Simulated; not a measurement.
The structure in question:

```cif
data_structure
_symmetry_space_group_name_H-M 'P 1'
_symmetry_Int_Tables_number 1
_cell_length_a 6.5615
_cell_length_b 6.5615
_cell_length_c 6.5615
_cell_angle_alpha 90.000
_cell_angle_beta 90.000
_cell_angle_gamma 90.000
_cell_volume 282.50
loop_
_atom_site_label
_atom_site_type_symbol
_atom_site_fract_x
_atom_site_fract_y
_atom_site_fract_z
_atom_site_occupancy
Pr1 Pr 0.50000 0.00000 0.00000 1
Bi1 Bi 0.00000 0.00000 0.00000 1
Pr2 Pr 0.50000 0.50000 0.50000 1
Bi2 Bi 0.00000 0.50000 0.50000 1
Pr3 Pr 0.00000 0.00000 0.50000 1
Bi3 Bi 0.50000 0.00000 0.50000 1
Pr4 Pr 0.00000 0.50000 0.00000 1
Bi4 Bi 0.50000 0.50000 0.00000 1
```

### What would you see if this were drawn?

The structure is one of PrBi. The space group is Fm-3m (No. 225); the lattice is face-centred cubic. The arrangement is known as rock salt (NaCl type). With Z = 4, the cell contains 4 Pr, 4 Bi. The Pr atoms are each bonded to six Bi in an octahedral arrangement at 3.28 Å. The neighbours of Bi are six Pr in an octahedral arrangement at 3.28 Å. The bonds build a three-dimensional framework.

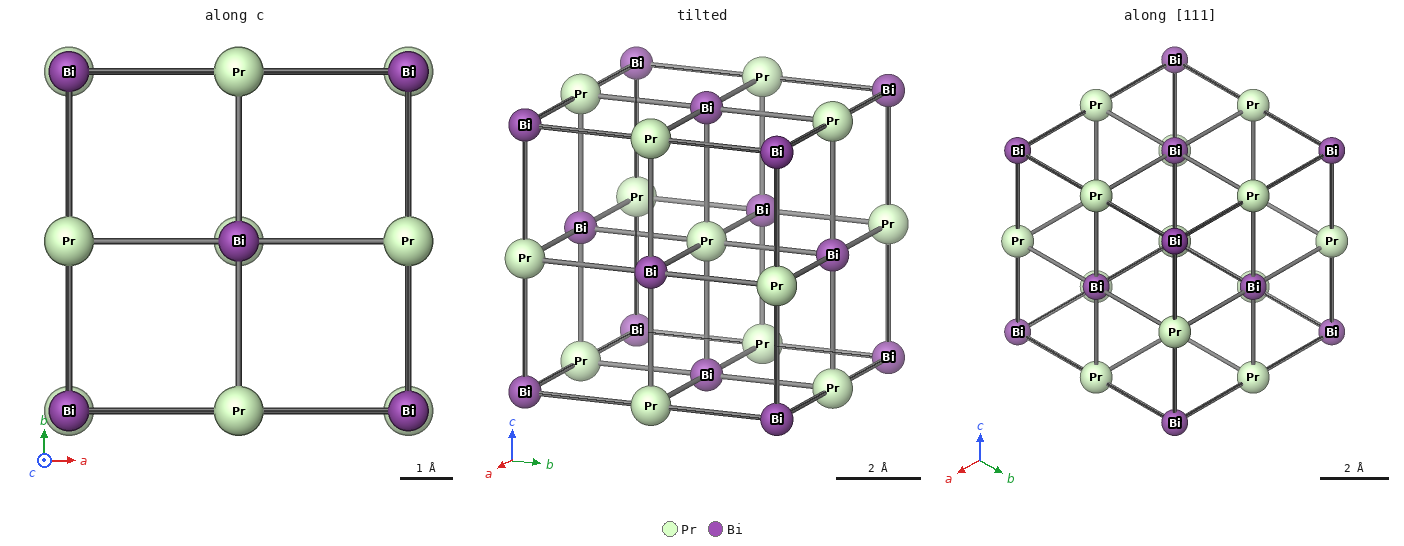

This ball-and-stick model is shown along the c axis, slightly off an axis and along [111]. One conventional unit cell is framed, with atoms on its boundary repeated.

Its origin is a structure type known for this compound. The cell was then set to another volume. It was run through an electronic-structure code as a DFT input.

Timing: the PBE single point with spin-orbit coupling behind this (2 atoms in its input) took 3.6 min of wall time on 4 threads of AMD EPYC 7R43 (Zen 3), with a peak memory of 1.4 GiB. The command was `dft run input.yaml --threads 4 --pin off --max-ram 7168MiB --backend cpu --events-out ev --progress --plain --runs-dir out`. The host was shared with other jobs. The program was a development build.
